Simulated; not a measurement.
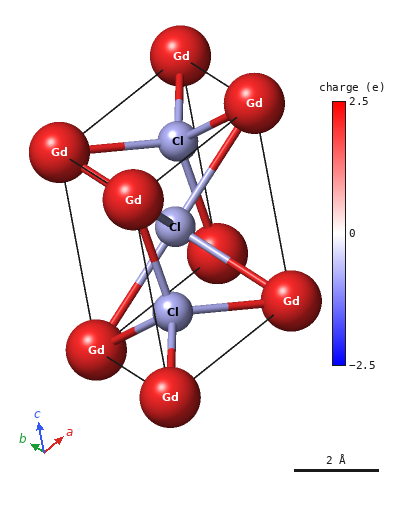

An orthographic ball-and-stick view of the structure, slightly off an axis. Atoms at the boundary of the simulation cell (the box) are drawn once for each face, edge or corner they touch. The atoms of this GdCl$_{3}$ cell are coloured by their Bader charge.

Computational set-up: DFT PBE, scalar-relativistic, plane waves, PAW, wavefunction cutoff 420 eV, 10×10×10 k-mesh, Gaussian smearing of 0.05 eV, collinear spins. The state is ferromagnetic.

Question: Which atoms are positive and which negative?

Answer: Most positive: Gd; most negative: Cl. Charges: about Gd +2.1 e; Cl -0.7 e.

The cell started as a structure type filled with these elements by a generator (whether the compound takes this form wasn't checked). Earlier steps of the study, as a rule a relaxation of our own, may have changed the cell and positions, so they can lie some per cent off the listed ones. It went into a calculation with the program.

The run behind this (4 atoms in its input, 2 SCF iterations) took 35 s (wall time) on 2 threads of Arm Neoverse V2, with a peak memory of 0.66 GiB. The host was shared with other jobs. The program was a development build.
